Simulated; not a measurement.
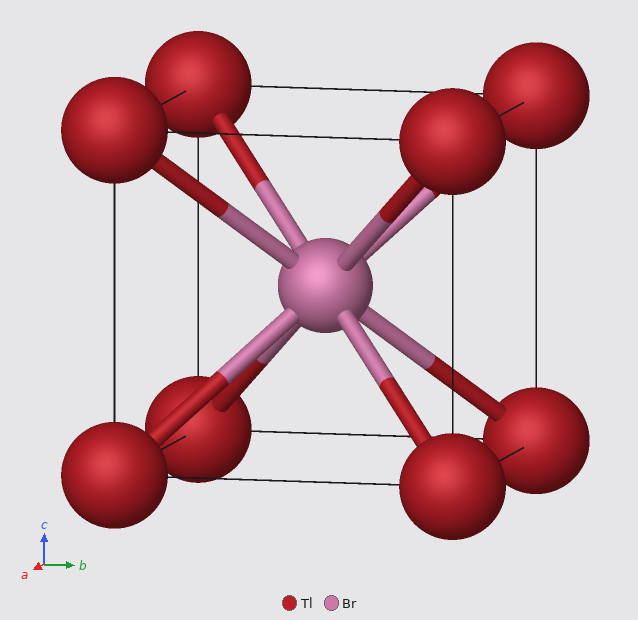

A ball-and-stick rendering, viewed slightly off an axis. Thin lines show the simulation cell, with boundary atoms drawn in all their periodic places.

```
CELL_PARAMETERS angstrom
3.89487 0.00000 0.00000
0.00000 3.89487 0.00000
0.00000 0.00000 3.89487
ATOMIC_POSITIONS crystal
Tl 0.00000 0.00000 0.00000
Br 0.50000 0.50000 0.50000
```

Results below were computed with an electronic-structure code, DFT, PAW plane waves, r2SCAN; the settings were a basis cut at 500 eV, k-points on a 7×7×7 grid, Fermi-Dirac smearing of 0.1 eV, no spin polarisation.

Predict the Bader charges.

Tl +0.67 e; Br -0.67 e.

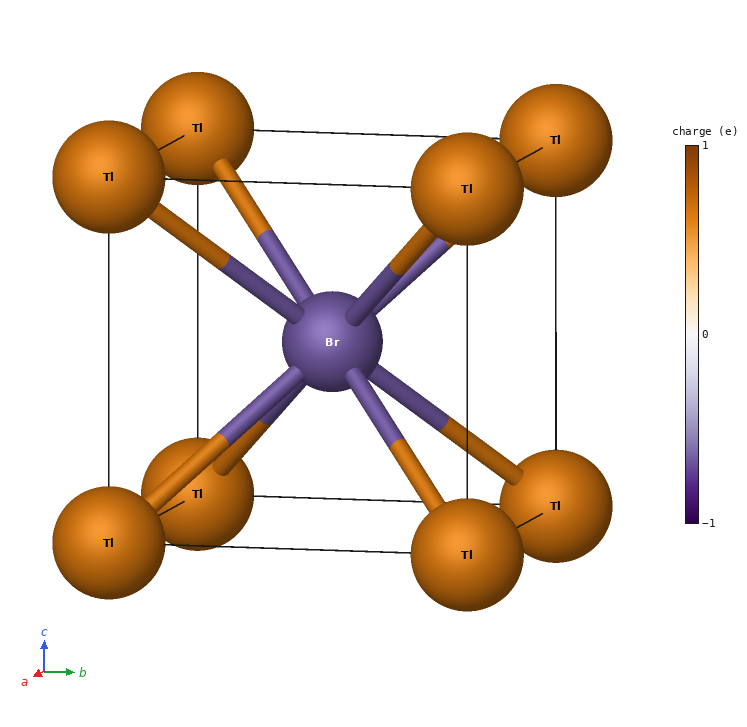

The atoms coloured by those charges.

About the cell: it is a generated cell, made by putting these elements into a known structure type (the compound may or may not exist in this form), and it is unrelaxed. It went into a calculation with the program.

Run time: the run behind this (2 atoms in its input) took 14 s of wall time on one thread (processor not recorded). The program was a development build.
